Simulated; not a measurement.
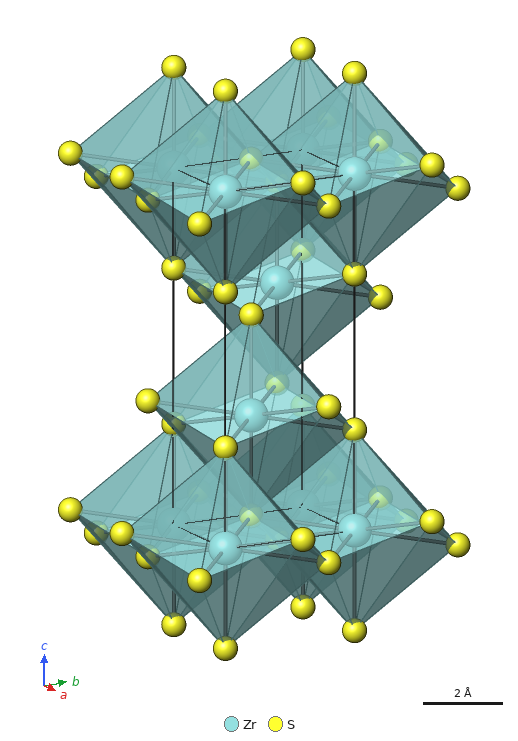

The crystal in a polyhedral representation, seen slightly off an axis. The conventional unit cell is outlined; an atom on or near a face, edge or corner is repeated at each equivalent position. Some neighbours outside the box are added. Cell: a = 4.73 Å, b = 4.73 Å, c = 9.13 Å, α = 90.00°, β = 90.00°, γ = 120.00°.

Provenance: a structure type filled with these elements by a generator (whether the compound takes this form wasn't checked). Earlier steps of the study may have refined or changed the cell and positions. It went into a calculation with the program.

In words:

Answer. The material is ZrS$_{2}$. The lattice is rhombohedral (trigonal R) and the space group R-3m (No. 166). It has 9 atoms to the cell (3 Zr, 6 S). The polyhedra are ZrS8 cubes; they share edges. The neighbours of Zr are eight S in a distorted cubic arrangement at about 2.6 to 2.8 Å. Each S atom is coordinated by four Zr in a distorted tetrahedral arrangement at about 2.6 to 2.8 Å. The bonds build a three-dimensional framework.

Results below were computed with DFT PBE, scalar-relativistic, plane waves, PAW; the settings were a kinetic-energy cutoff of 420 eV, k-points about 0.14 Å⁻¹ apart, Gaussian smearing of 0.1 eV, no spin polarisation.

What is the band gap, if any?

Answer. No gap: in this calculation bands cross the Fermi level.

What charge does Bader's analysis assign to each element?

Answer. Zr +2.07 e; S -1.03 e.

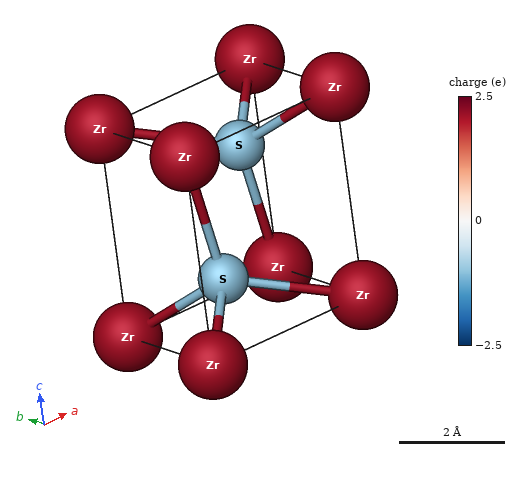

The atoms coloured by those charges. The run's cell of 3 atoms is drawn, so axes and origin can differ from the first picture.

Do the forces and the stress vanish for this geometry?

Answer. Yes. All forces vanish to within 0.01 eV/Å. The pressure is 0.0 GPa, close to zero.

Timing: the PBE single point behind this (3 atoms in its input) took 31 s on one thread of AMD EPYC 9R14 (Zen 4), with a peak memory of 0.57 GiB. The command was `dft run input.yaml --threads 1 --pin off --max-ram 2560MiB --backend cpu --events-out ev --progress --plain --runs-dir out`. The host was shared with other jobs. The program was a development build.
